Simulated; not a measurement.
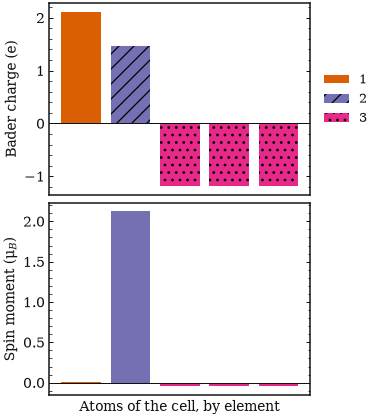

Bader charges of the atoms (positive: electrons lost), with their spin moments below.

System: LaCoO$_{3}$, space group Pm-3m, 5 atoms in the cell; a = 3.94 Å, b = 3.94 Å, c = 3.94 Å, α = 90.00°, β = 90.00°, γ = 90.00°.

Level of theory: DFT with PBE, PAW plane waves, Ueff = 3.56 eV on Co d, spin-polarised, 5×5×5 k mesh, Gaussian smearing of 0.053 eV.

Which number is which element?

Answer. 1 is La; 2 is Co; 3 is O. The Bader charges are La +2.11 e, Co +1.47 e and O −1.19 e.

The structure was built from a prototype or by substitution, so it need not be a known phase. The cell is at −7 GPa in this functional.

Run time: the run behind this (5 atoms in its input) took 48 s (wall time) on one thread (processor not recorded). The program was a development build.
